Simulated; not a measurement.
# Ca on Y(0001): change of the work function

How does Ca on the hcp site change the work function of Y(0001) as the layer fills?

Method: plane-wave DFT, PBE, built-in PAW, in the first sound run; inputs show where later runs differ.

### 1. Set-up

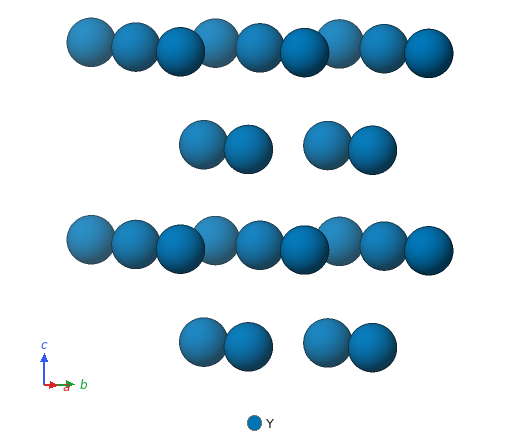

Start, viewed from the side, with the c axis up; yttrium blue. 2×2×1 cells are drawn. Some periodic images of atoms are drawn too.

The cell holds 4 atoms: 4 Y. Cell: a = 3.650 Å, b = 3.650 Å, c = 26.601 Å, α = 90.0°, β = 90.0°, γ = 60.0°. Vacuum lies along c.

As a file:

```xyz
4
Lattice="3.6500 0.0000 0.0000 1.8250 3.1610 0.0000 0.0000 0.0000 26.6012" Properties=species:S:1:pos:R:3
Y     3.6500    2.1073    9.0000
Y     0.0000    0.0000   11.8671
Y     3.6500    2.1073   14.7341
Y     0.0000    0.0000   17.6012
```

### 2. The clean slab

The bare slab comes first, as the zero from which every change is counted. The two lowest layers are held at bulk places and the upper ones relax. The dipole correction removes the false field that a one-sided slab makes across the periodic vacuum, so each face gets a flat vacuum level of its own.

The input, input.yaml:

```yaml
crystal:
  lattice:
    - [3.65, 0.0, 0.0]
    - [1.825, 3.1609927238, 0.0]
    - [0.0, 0.0, 26.601225]
  atoms:
    - { symbol: "Y", position: [0.6666666667, 0.6666666667, 0.3383302837] }
    - { symbol: "Y", position: [0.0, 0.0, 0.4461100946] }
    - { symbol: "Y", position: [0.6666666667, 0.6666666667, 0.5538899054] }
    - { symbol: "Y", position: [0.0, 0.0, 0.6616697163] }
kpoints:
  mp_grid: { grid: [10, 10, 1] }
hamiltonian:
  xc: pbe
scf:
  occupations: { method: fermi_dirac, width: 0.1 }
  convergence: { dr2_threshold: 1.0e-08 }
efield:
  axis: 3
  dipole_correction: true
  ramp_position: 0.97
  ramp_width: 0.06
relax:
  f_tol: 0.02
  max_steps: 60
  constraints: [{ sites: [0, 1] }]
output:
  write_potential: true
  write_density: true
  volumetric_format: npy
```

Command:

```sh
$ dft run input.yaml --threads 8 --pin off --max-ram 12288MiB --backend cpu --events-out ev --progress --plain --runs-dir out
```

Numbers of over 12 decimals in the logs are rounded to 6 here.

Output:

```text
Engine: dft, aarch64-unknown-linux-gnu
Pseudopotentials: kind: paw
Pseudopotential: Y, paw, valence charge 11, recommended cutoff 420 eV (normal), Y.paw
Functional definition: PBE
  parameter kappa = 0.804
  parameter beta = 0.066725
  exchange = pbe_x(kappa = kappa, mu = beta*pi^2/3)
  correlation = pbe_c(beta = beta)
Crystal: 4 atoms, lattice volume = 306.915 Å³
Basis set: ecut = 420 eV, 5921 PW (Γ), exchange–correlation on 50×50×360 points (8 copies of the dense FFT grid, shifted against one another)
Bands: 27, of which v1, the nominal top of the filled ones, is band 22 counted from 1 (21 counted from 0)
Symmetry: 6 space group operations
k-points: 14 of 100 (time reversal used)
Non-local potential: Y, projectors of the file, l = 0: 3, l = 1: 2, l = 2: 2, l = 3: 1
PAW form: soft (Blöchl's): semilocal exchange-correlation on the pseudo side does not see the compensation charge
PAW one-centre angular grid: Y, 590 points (default); XC on 64 Gauss nodes
Initial density: superposition of atomic densities (neutral atoms: chi_scale 0, normalization atom), corrected by the library's trained network
Initial wavefunctions: pseudopotential atomic-orbital guess
Functional: x = pbe(κ = 0.804, μ = 0.219515), c = pbe(β = 0.066725)
SCF iter   1: F=—  HF=-15393.384265 eV  |F-HF|=—  |Δ(HF+E_count)|=         —  Δρ=2.98e-3  dr2=7.12e-1  ethr=1.77e-3  p=0.000 e·Å  D=9.23e-15 V/Å  ΔV_dip=-0.00 eV  dr2_dipole=7.75e-7  V_vac-E_F(+/−)=2.98/2.98 eV  ⟨swp⟩=6.6  Hψ=3612  notcnv=0
efield: sawtooth ramp at fractional position 0.9700 (set: `efield.ramp_position`, or a place that a band, a saddle search or an elastic batch's reference lends), width 0.0600; the density the first Hamiltonian is built on has a dipole p = 0.000 e·Å; the dipole correction subtracts the counter field D = 9.23e-15 V/Å, which shifts the + side's vacuum level by -0.00 eV against the − side's; the planar-averaged density in the ramp window peaks in size at 3.3e-5 e/Å³
automatic band count: the SCF goes on with 32 bands, as 27 were too few: the levels above may hold too much charge
preconditioner: auto → LDOS  [metal: Δε(μ)=0.009 eV  Ē_g=2.540 eV  σ=0.100 eV  W_gap=0.02  n_scr=16 (ndim 8)  ℏωp=7.3 eV  f_vac=0.494  D(μ)=10.18/eV (n_scr^D=98)  β→1.0]
SCF iter   2: F=—  HF=-15393.367587 eV  |F-HF|=—  |Δ(HF+E_count)|=   1.67e-2  Δρ=9.48e-4  dr2=5.17e-3  ethr=1.62e-3  p=-0.000 e·Å  D=-6.67e-6 V/Å  ΔV_dip=0.00 eV  dr2_dipole=1.36e-9  V_vac-E_F(+/−)=3.25/3.25 eV  ⟨swp⟩=1.0  Hψ=560  notcnv=0
SCF iter   3: F=—  HF=-15393.367832 eV  |F-HF|=—  |Δ(HF+E_count)|=   2.44e-4  Δρ=5.43e-4  dr2=7.48e-3  ethr=1.18e-5  p=-0.000 e·Å  D=-2.65e-6 V/Å  ΔV_dip=0.00 eV  dr2_dipole=2.03e-7  V_vac-E_F(+/−)=3.30/3.30 eV  ⟨swp⟩=2.0  Hψ=712  notcnv=0
SCF iter   4: F=—  HF=-15393.367513 eV  |F-HF|=—  |Δ(HF+E_count)|=   3.19e-4  Δρ=1.92e-4  dr2=3.24e-4  ethr=1.18e-5  p=-0.000 e·Å  D=-5.50e-6 V/Å  ΔV_dip=0.00 eV  dr2_dipole=4.92e-7  V_vac-E_F(+/−)=3.34/3.34 eV  ⟨swp⟩=2.6  Hψ=662  notcnv=0
SCF iter   5: F=—  HF=-15393.367471 eV  |F-HF|=—  |Δ(HF+E_count)|=   4.14e-5  Δρ=4.24e-5  dr2=2.10e-5  ethr=7.37e-7  p=-0.000 e·Å  D=-1.03e-6 V/Å  ΔV_dip=0.00 eV  dr2_dipole=1.01e-10  V_vac-E_F(+/−)=3.36/3.36 eV  ⟨swp⟩=2.0  Hψ=677  notcnv=0
SCF iter   6: F=—  HF=-15393.367484 eV  |F-HF|=—  |Δ(HF+E_count)|=   1.27e-5  Δρ=2.78e-5  dr2=5.43e-6  ethr=4.78e-8  p=-0.000 e·Å  D=-1.07e-6 V/Å  ΔV_dip=0.00 eV  dr2_dipole=1.84e-9  V_vac-E_F(+/−)=3.37/3.37 eV  ⟨swp⟩=2.0  Hψ=631  notcnv=0
SCF iter   7: F=—  HF=-15393.367539 eV  |F-HF|=—  |Δ(HF+E_count)|=   5.47e-5  Δρ=8.77e-6  dr2=1.42e-6  ethr=1.23e-8  p=-0.000 e·Å  D=-2.81e-7 V/Å  ΔV_dip=0.00 eV  dr2_dipole=1.11e-9  V_vac-E_F(+/−)=3.37/3.37 eV  ⟨swp⟩=2.0  Hψ=626  notcnv=0
SCF iter   8: F=—  HF=-15393.367539 eV  |F-HF|=—  |Δ(HF+E_count)|=   1.54e-7  Δρ=2.86e-6  dr2=5.09e-8  ethr=3.24e-9  p=-0.000 e·Å  D=-2.39e-7 V/Å  ΔV_dip=0.00 eV  dr2_dipole=4.30e-11  V_vac-E_F(+/−)=3.37/3.37 eV  ⟨swp⟩=1.7  Hψ=461  notcnv=0
SCF iter   9: F=-15393.367539 eV  HF=-15393.367539 eV  |F-HF|=2.94e-9  |Δ(HF+E_count)|=   1.01e-8  Δρ=9.02e-7  dr2=8.97e-9  ethr=2.27e-11  p=-0.000 e·Å  D=-1.23e-7 V/Å  ΔV_dip=0.00 eV  dr2_dipole=6.86e-13  V_vac-E_F(+/−)=3.37/3.37 eV  ⟨swp⟩=8.7  Hψ=2663  notcnv=0
SCF 1 converged in 9 iterations: F = -15393.367539 eV  dr2 = 8.97e-9
  greatest PAW one-centre occupation: 0.994 electrons in one spin orbital (limit 2), on the Y atom at site 3 (counted from 0), in its partial waves of l = 0
relax step   1: F+E_penalty+E_count = -15393.36753878 eV  Δ(F+E_penalty+E_count) = +0.000e0 eV  max|allowed force component| = 2.102e-1 eV/Å  Δτ_max = 0.0000 Å  (9 SCF iters, accepted)
Bands: 32, of which v1, the nominal top of the filled ones, is band 22 counted from 1 (21 counted from 0)
Initial density: handed on by an earlier stage of this run
Initial wavefunctions: those handed on with the density
iter 1 solved again at ethr=8.49e-4 eV; its pass at ethr=3.10e-3 eV (dr2=3.74e-1 eV) is discarded
SCF iter   1: F=—  HF=-15393.393571 eV  |F-HF|=—  |Δ(HF+E_count)|=         —  Δρ=2.71e-3  dr2=4.38e-1  ethr=8.49e-4  p=-0.000 e·Å  D=-1.23e-7 V/Å  ΔV_dip=0.00 eV  dr2_dipole=8.11e-2  V_vac-E_F(+/−)=3.39/3.39 eV  ⟨swp⟩=1.0  Hψ=1426  notcnv=0
efield: sawtooth ramp at fractional position 0.9700 (set: `efield.ramp_position`, or a place that a band, a saddle search or an elastic batch's reference lends), width 0.0600; the density the first Hamiltonian is built on has a dipole p = -0.000 e·Å; the dipole correction subtracts the counter field D = -1.23e-7 V/Å, which shifts the + side's vacuum level by +0.00 eV against the − side's; the planar-averaged density in the ramp window peaks in size at 4.8e-7 e/Å³
eigensolver tolerance schedule calibrated: the retry pair's looser diagonalisation under-reported the residual by θ = 0.15 (0.26/decade); ethr = c·dr2/N_el runs at the constant in force after the calibration composes with the one it found (an armed cap, an earlier calibration), c = 1.5e-2
preconditioner: auto → LDOS  [metal: Δε(μ)=0.016 eV  Ē_g=2.573 eV  σ=0.100 eV  W_gap=0.04  n_scr=16 (ndim 8)  ℏωp=7.3 eV  f_vac=0.496  D(μ)=9.12/eV (n_scr^D=84)  β→1.0]
SCF iter   2: F=—  HF=-15393.378723 eV  |F-HF|=—  |Δ(HF+E_count)|=   1.48e-2  Δρ=1.19e-3  dr2=2.33e-2  ethr=1.45e-4  p=0.003 e·Å  D=1.68e-3 V/Å  ΔV_dip=-0.04 eV  dr2_dipole=8.59e-4  V_vac-E_F(+/−)=3.32/3.36 eV  ⟨swp⟩=2.0  Hψ=642  notcnv=0
SCF iter   3: F=—  HF=-15393.377120 eV  |F-HF|=—  |Δ(HF+E_count)|=   1.60e-3  Δρ=4.93e-4  dr2=5.36e-3  ethr=7.73e-6  p=0.001 e·Å  D=6.61e-4 V/Å  ΔV_dip=-0.02 eV  dr2_dipole=1.82e-4  V_vac-E_F(+/−)=3.35/3.37 eV  ⟨swp⟩=2.0  Hψ=740  notcnv=0
SCF iter   4: F=—  HF=-15393.376765 eV  |F-HF|=—  |Δ(HF+E_count)|=   3.56e-4  Δρ=1.60e-4  dr2=5.08e-4  ethr=1.78e-6  p=0.001 e·Å  D=6.94e-4 V/Å  ΔV_dip=-0.02 eV  dr2_dipole=3.07e-5  V_vac-E_F(+/−)=3.35/3.36 eV  ⟨swp⟩=2.0  Hψ=692  notcnv=0
SCF iter   5: F=—  HF=-15393.376765 eV  |F-HF|=—  |Δ(HF+E_count)|=   7.43e-7  Δρ=6.01e-5  dr2=3.58e-5  ethr=1.69e-7  p=0.001 e·Å  D=6.48e-4 V/Å  ΔV_dip=-0.02 eV  dr2_dipole=5.96e-7  V_vac-E_F(+/−)=3.35/3.36 eV  ⟨swp⟩=2.6  Hψ=647  notcnv=0
SCF iter   6: F=—  HF=-15393.376823 eV  |F-HF|=—  |Δ(HF+E_count)|=   5.77e-5  Δρ=1.86e-5  dr2=4.09e-6  ethr=1.19e-8  p=0.001 e·Å  D=5.54e-4 V/Å  ΔV_dip=-0.01 eV  dr2_dipole=7.19e-7  V_vac-E_F(+/−)=3.35/3.37 eV  ⟨swp⟩=2.0  Hψ=728  notcnv=0
SCF iter   7: F=—  HF=-15393.376823 eV  |F-HF|=—  |Δ(HF+E_count)|=   2.72e-7  Δρ=5.20e-6  dr2=1.95e-7  ethr=1.36e-9  p=0.001 e·Å  D=5.31e-4 V/Å  ΔV_dip=-0.01 eV  dr2_dipole=5.57e-9  V_vac-E_F(+/−)=3.35/3.37 eV  ⟨swp⟩=2.0  Hψ=737  notcnv=0
SCF iter   8: F=—  HF=-15393.376823 eV  |F-HF|=—  |Δ(HF+E_count)|=   1.42e-7  Δρ=1.57e-6  dr2=5.64e-8  ethr=6.48e-11  p=0.001 e·Å  D=5.05e-4 V/Å  ΔV_dip=-0.01 eV  dr2_dipole=1.92e-8  V_vac-E_F(+/−)=3.35/3.37 eV  ⟨swp⟩=2.3  Hψ=763  notcnv=0
SCF iter   9: F=-15393.376823 eV  HF=-15393.376823 eV  |F-HF|=6.37e-11  |Δ(HF+E_count)|=   1.02e-8  Δρ=5.66e-7  dr2=3.05e-9  ethr=3.32e-12  p=0.001 e·Å  D=4.96e-4 V/Å  ΔV_dip=-0.01 eV  dr2_dipole=4.55e-11  V_vac-E_F(+/−)=3.35/3.37 eV  ⟨swp⟩=6.8  Hψ=2714  notcnv=0
SCF 2 converged in 9 iterations: F = -15393.376823 eV  dr2 = 3.05e-9
relax step   2: F+E_penalty+E_count = -15393.37682281 eV  Δ(F+E_penalty+E_count) = -9.284e-3 eV  max|allowed force component| = 5.343e-3 eV/Å  Δτ_max = 0.0695 Å  (9 SCF iters, accepted)
NSCF: frozen V_eff on 14 k-points
the band table was solved once a step of the walk had ended and its energy, with any forces and stress, was formed, with the checks that follow a solve (2155 applications of the Hamiltonian). They found nothing against the state; the energy, forces and stress were not computed again (output.eigenvalues in the input reference)
WARN: The output density's exchange-correlation potential varies sharply where the density is thin. Do not read a vacuum level from v_tot or v_xc, or from such a field of the output density. On a cell that repeats whose density bears no net charge and no dipole along the vacuum's axis use v_es (v_loc + v_h of the components); under efield.dipole_correction with no amplitude use v_es + v_field, which holds any externa [...]
SCF converged after 9 iterations
Free energy (F): -15393.376823 eV
Harris-Foulkes:  -15393.376823 eV  (|F-HF|=6.37e-11)
Internal energy: -15393.074325 eV  (E = F + TS)
E sigma→0 (E₀):  -15393.225574 eV
Entropy (-TS):   -0.302497 eV (-75.624 meV/atom)
Fermi energy:    2.220343 eV
Dipole field:    D = 0.000503 V/Å  (p = 0.000853 e·Å, saw-weighted, corrected)
Work function:   Φ+ = 3.3525 eV   Φ− = 3.3658 eV
Levels:          The Fermi level and band energies are counted from a zero that moves with the ramp; work functions are not
--- Per-component energies (eV) ---
  E_band       = -806.014319
  E_kinetic    = 1215.114002
  E_local      = -25169.821777  (includes V_loc(G=0)·N_el)
  E_nonlocal   = 200.838766
  E_hartree    = 11975.948735
  E_xc         = -689.379353
  E_vxc        = -790.958861  (∫ρ·V_xc dr)
  E_paw        = -11301.410498  (= ΣΔE_a)
  E_vpaw       = -213.082308  (= ΣTr[D̂ρ^β])
  E_aug_tail   = 0.000013  (compensation charges beyond the density's cutoff)
  E_efield     = 0.000000  (sawtooth field / dipole correction)
  E_vefield    = 0.000238  (∫n·V_field dr)
  E_ewald      = 8375.635787
  E_smearing   = -0.302497  (= −TS)
  E_closure    = 0.000000  (closes the sum)
  Σ components = -15393.376823   (vs F -15393.376823, Δ=0.00e0)
--- Forces (eV/Å), atoms counted from 1 ---
  atom   1  Y     -0.00000000     0.00000000     0.17994748
  atom   2  Y      0.00000000    -0.00000000    -0.17565073
  atom   3  Y      0.00000000     0.00000000    -0.00534251
  atom   4  Y     -0.00000000    -0.00000000     0.00102682
  max |Σ_I F_I| component: 1.89e-5 eV/Å
--- Band table (eV; the first three rows and the last of 14) ---
  k-point 0: bands = [... 18 lower, -0.6463, 0.1583, 2.3809, 2.4145, 2.9751, 3.3971, 3.7536, 3.7536, ... 6 higher]
  k-point 1: bands = [... 18 lower, -0.4519, 0.3551, 2.3764, 2.4471, 2.7886, 3.3167, 3.5070, 3.5180, ... 6 higher]
  k-point 2: bands = [... 18 lower, 0.0620, 0.8584, 2.2449, 2.3730, 2.4641, 2.9252, 2.9951, 3.3162, ... 6 higher]
  k-point 13: bands = [... 18 lower, 1.5483, 1.8114, 1.8550, 2.0620, 2.2538, 2.5348, 2.6399, 2.7879, ... 6 higher]
--- Relaxed structure (2 steps of the walk, 2 accepted, 0 SCFs on fresh bases) ---
  F+E_penalty+E_count = -15393.37682281 eV   max|allowed force component| = 5.343e-3 eV/Å
  atoms:
    - { symbol: Y, position: [0.666667, 0.666667, 0.3383302837] }
    - { symbol: Y, position: [0.0, 0.0, 0.4461100946] }
    - { symbol: Y, position: [0.666667, 0.666667, 0.554887] }
    - { symbol: Y, position: [0, 0, 0.659056] }
```

The job ended after 16 s (8 threads of Arm Neoverse N1, shared host; peak memory 0.76 GiB).

Step by step:

```csv
step,energy less that of the first step (eV),largest force component (eV/Å)
1,0.0000,0.2102
2,-0.0093,0.0053
```

The run keeps the 6 symmetry operations that it works with, so distortions that break them were not tested.

The atoms that moved most (Å):

```csv
atom,dx,dy,dz,length
Y4,0.000,0.000,-0.070,0.070
Y3,0.000,0.000,0.027,0.027
```

Final coordinates:

```xyz
4
Lattice="3.6500 0.0000 0.0000 1.8250 3.1610 0.0000 0.0000 0.0000 26.6012" Properties=species:S:1:pos:R:3
Y     3.6500    2.1073    9.0000
Y     0.0000    0.0000   11.8671
Y     3.6500    2.1073   14.7607
Y     0.0000    0.0000   17.5317
```

Numbers from this step:

```yaml
energy_at_zero_smearing: -15393.2256 eV
work_function_upper_face: 3.352 eV
dipole_along_the_normal: 8.53e-4 e·Å
```

Running mean over 2.867 Å of the planar mean; the ramp of the sawtooth is left out. Table of electron's electrostatic potential energy less the Fermi level by z:

```csv
z (Å),electron's electrostatic potential energy less the Fermi level (eV)
4,3.36
5,3.32
6,3.02
7,1.14
8,-4.09
9,-5.84
10,-5.57
11,-5.44
12,-5.48
13,-5.41
14,-5.42
15,-5.50
16,-5.94
17,-5.87
18,-5.57
19,-1.60
20,2.42
21,3.21
22,3.33
23,3.35
```

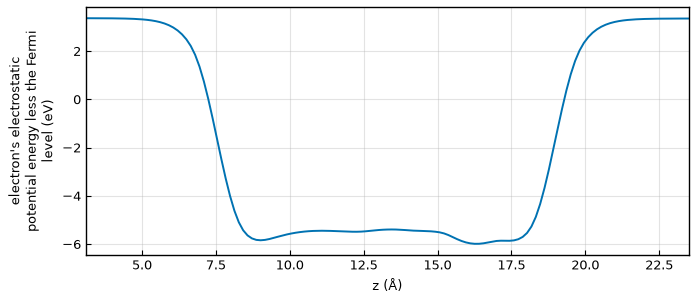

Electron's electrostatic potential energy less the Fermi level, plotted against z.

The relaxation took 2 steps and lowered the energy by 0.0093 eV; the largest force on the free atoms ends at 0.0053 eV/Å.

The work function of the upper face is 3.35 eV.

[end of part 1 of 6]

[Logs are printed without paths, hosts, clocks, repeated set-up lines and the standing remarks that a program may print on its own settings, such as how far it seeks lower states.]

[Hosts, paths, dates, database ids (printed as entryN), source tags and the programs' standing remarks are cut or masked in the printed files.]

[Maps of the electrostatic potential energy from the program leave out the sawtooth potential of an applied field or a dipole correction, so their vacuum need not be flat; planar profiles and work functions include it.]
